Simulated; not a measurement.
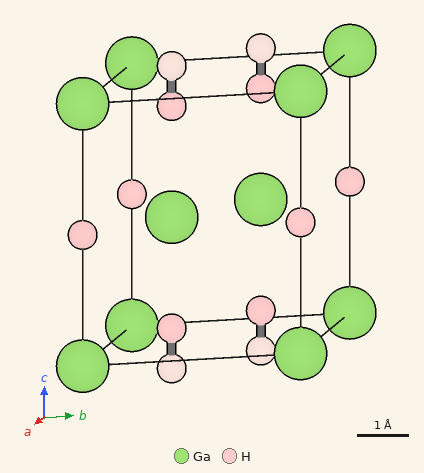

The structure above is drawn in ball-and-stick style and viewed slightly off an axis. The conventional unit cell is drawn as a box. Atoms just outside the outline that bond to atoms inside are added, in fainter colours. Cell: a = 4.57 Å, b = 4.57 Å, c = 5.33 Å, α = 90.00°, β = 90.00°, γ = 120.00°.

The starting point was a random cell made by a generator, so it need not be a real form of the compound. Earlier steps of the study, as a rule a relaxation of our own, may have changed the cell and positions, so they can lie some per cent off the listed ones. A calculation with the program used it as input.

Question: Give a description of the structure.

Answer: It has the composition Ga$_{3}$H$_{5}$. The structure has P6/mmm (No. 191) symmetry and a primitive hexagonal lattice. With Z = 1, the cell contains 3 Ga, 5 H. With the cut-offs used for the sticks, the coordination is H 0 to 1 (mean 0.8). Some metal-metal contacts may not be counted.

The calculation used DFT PBE, scalar-relativistic, plane waves, PAW, with a 420 eV plane-wave basis, a 12×12×8 mesh of k-points, Gaussian smearing of 0.1 eV, no spin polarisation.

Question: What is the electronic character?

Answer: No gap: in this calculation bands cross the Fermi level.

Question: How charged are the atoms, by the Bader scheme?

Answer: Ga +0.10 to +0.53 e; H -0.37 to -0.09 e.

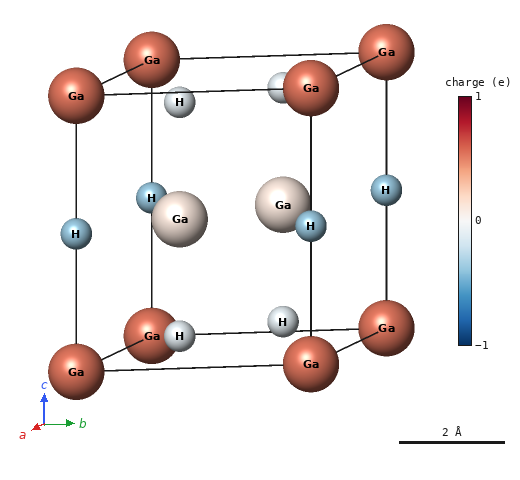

The atoms coloured by those charges. The run's cell of 8 atoms is drawn.

Question: Is the structure relaxed at this level of theory?

Answer: Yes. All forces vanish to within 0.01 eV/Å. The pressure is 0.0 GPa, close to zero.

The PBE single point behind this (8 atoms in its input) took 94 s of wall time on one thread of Intel Xeon at 2.8 GHz (Skylake/Cascade Lake), with a peak memory of 0.71 GiB. The command was `dft run input.yaml --threads 1 --pin off --max-ram 2560MiB --backend cpu --events-out ev --progress --plain --runs-dir out`. The host was shared, so the time is rough. The program was a development build.
